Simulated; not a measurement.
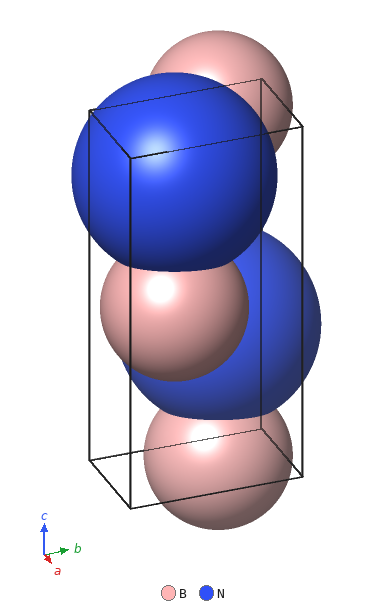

The image is a space-filling drawing of a crystal, viewed slightly off an axis. One conventional unit cell is framed, with atoms on its boundary repeated.

BN, wurtzite, space group P6_3mc (No. 186), a = 2.544 Å, b = 2.544 Å, c = 4.040 Å, α = 90.00°, β = 90.00°, γ = 120.00°. Starting structure: a structure type filled with these elements by a generator (whether the compound takes this form wasn't checked). The cell was then strained or its atoms displaced on purpose. It was run through an electronic-structure code as a DFT input.

This one geometry was computed with an electronic-structure code (DFT, plane waves, PAW) at three levels of theory: r2SCAN, PBE and HSE06. It was relaxed with r2SCAN and then strained.

**Which level gives the highest pressure at this volume, and what does that say about its equilibrium volume?**

Highest: PBE (22.7 GPa), which points to the largest equilibrium volume. Lowest, with the smallest volume: HSE06 (13.6 GPa). Levels within 0.5 GPa of each other can't be told apart.

**How does the band gap change with the level of theory?**

PBE: a gap of 5.36 eV, indirect; r2SCAN: a gap of 5.92 eV, indirect; HSE06: a gap of 6.69 eV, indirect.

**Collect the results in a table.**

| level | cutoff (eV) | k-mesh of the run's cell | gap (eV) | pressure (GPa) |
| --- | --- | --- | --- | --- |
| r2SCAN | 500 | 12×12×6 | 5.92 | 18.2 |
| PBE | 420 | 12×12×6 | 5.36 | 22.7 |
| HSE06 | 420 | 9×9×4 | 6.69 | 13.6 |

Gaps are taken on the k-mesh, the band path or extra points of each run.

Wall times with 4 atoms in the input: PBE single point, 1.1 s on 2 threads; r2SCAN single point, 2.2 s on 2 threads; HSE06 single point, 13 s on one NVIDIA H100 GPU, with 2 threads. They ran on 2 threads of AMD EPYC 7R13 (Zen 3), plus one NVIDIA H100 GPU for one of the runs. Each time covers all that its run computed. The hosts were shared, so the times are rough. The program was a development build.
